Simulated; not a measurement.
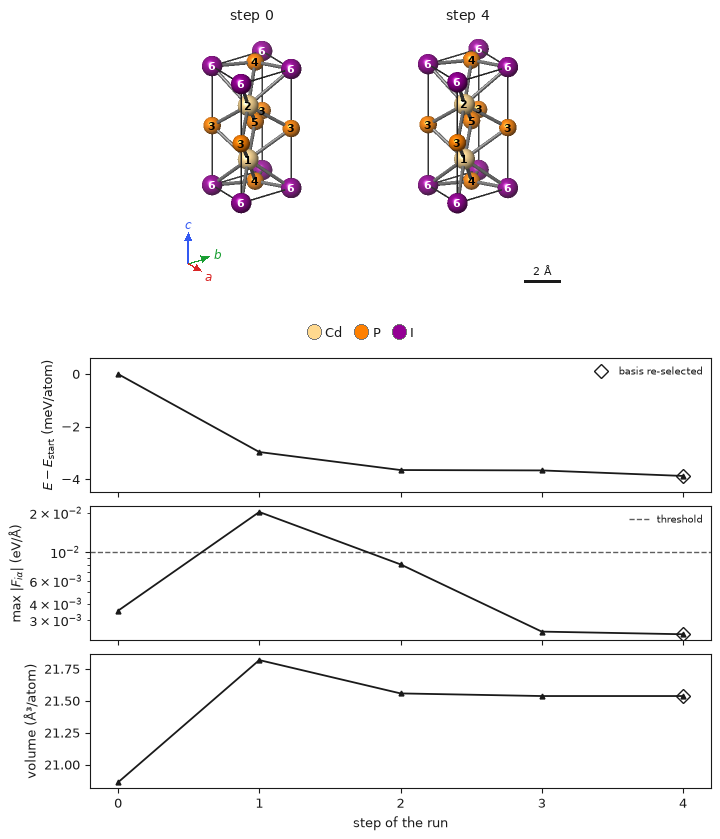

First and last geometry of a relaxation of a crystal of Cd₂P₃I (built on the Eu2Si3Au-187 type type), with the history of the run. The picture is a ball-and-stick view of the cell of the calculation, seen slightly off an axis.

Computed with an electronic-structure code, DFT, r2SCAN+rVV10, plane waves, PAW. Settings: plane-wave cutoff 500 eV; k-point mesh 6 × 6 × 4; occupations fermi dirac; smearing width 0.03 eV; no spin polarisation; cell and atoms relaxed; force threshold 0.01 eV/Å; at most 120 steps.

Read the history and describe the run.

It converged. Over 3 accepted moves (4 points after the start) the energy falls by 3.9 meV per atom. The largest force component goes from 0.0036 to 0.0023 eV/Å. The pressure goes from 1.92 to 0.02 GPa. The SCF was repeated once at an unchanged geometry on a basis and grid sized afresh for the cell, which shifted the energy by 0.2 meV per atom at most. The largest moves relative to the cell, 0.005 Å, are those of Cd1 and Cd2. Cd1 goes along +c. I and P stay in place. The volume changes by +3.2 %, with a = b 4.553 → 4.589 Å (+0.8 %), c 6.974 → 7.086 Å (+1.6 %). Some distances before and after: Cd1–P4 3.247 → 3.285 Å, Cd1–I6 3.247 → 3.285 Å, Cd1–P3 3.067 → 3.095 Å, P4–I6 2.628 → 2.649 Å. The space group stays P-6m2 (No. 187).

Cost: a run of the r2SCAN+rVV10 relaxation behind this (6 atoms in its input) needed 58 s of wall time on 2 threads of AMD EPYC 7R13 (Zen 3), with a peak memory of 0.98 GiB. The command was `dft run input.yaml --threads 2 --pin off --max-ram 29491MiB --backend cpu --events-out ev --progress --plain --runs-dir out`. The host was shared with other jobs. The program was a development build.
